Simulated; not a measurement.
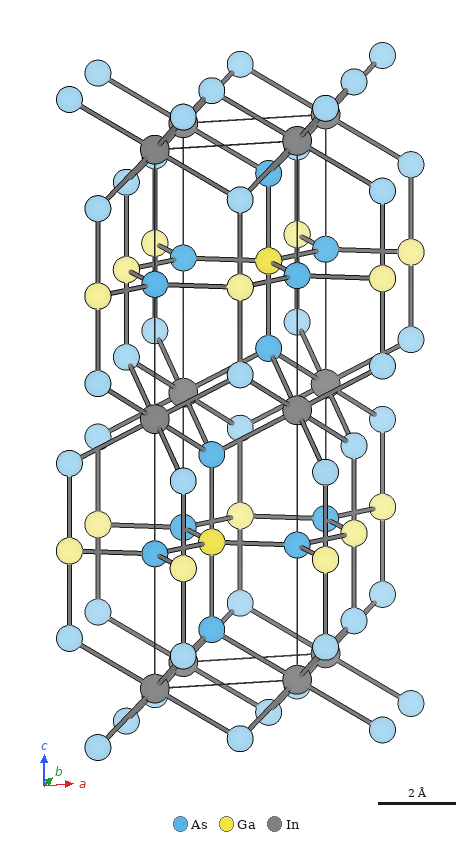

The image is a ball-and-stick drawing of a crystal, viewed slightly off an axis. Thin lines show the simulation cell, with boundary atoms drawn in all their periodic places. Bonded atoms from the next cells complete the picture, in fainter colours.

Run with an electronic-structure code, DFT, PAW plane waves, PBEsol and these settings: 420 eV cutoff, 10×10×3 k-mesh, Fermi-Dirac smearing of 0.016 eV, no spin polarisation. The pressure of the cell is 26 GPa.

Q: How charged are the atoms, by the Bader scheme?

A: In +0.63 e; Ga +0.62 e; As -0.42 e.

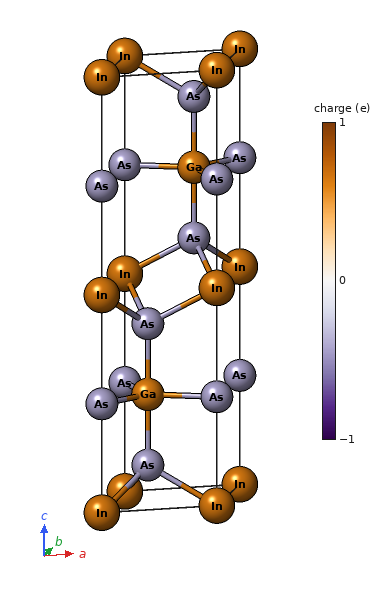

The atoms coloured by those charges.

Provenance: a generated cell, made by putting these elements into a known structure type (the compound may or may not exist in this form). The atoms were relaxed in a fixed cell with DFT, PAW plane waves, PBEsol.

At this level of theory the cell isn't at rest (compressed, at 26 GPa), so its distances can differ from those at equilibrium, the more so the softer the solid.

Run time: the run behind this (10 atoms in its input) took 90 s (wall time) on 2 threads of Arm Neoverse V2. Launch command: `dft run input.yaml --threads 2 --pin off --max-ram 3584MiB --backend cpu --events-out ev --progress --plain --runs-dir out`. The host was shared, so the time is rough. The program was a development build.
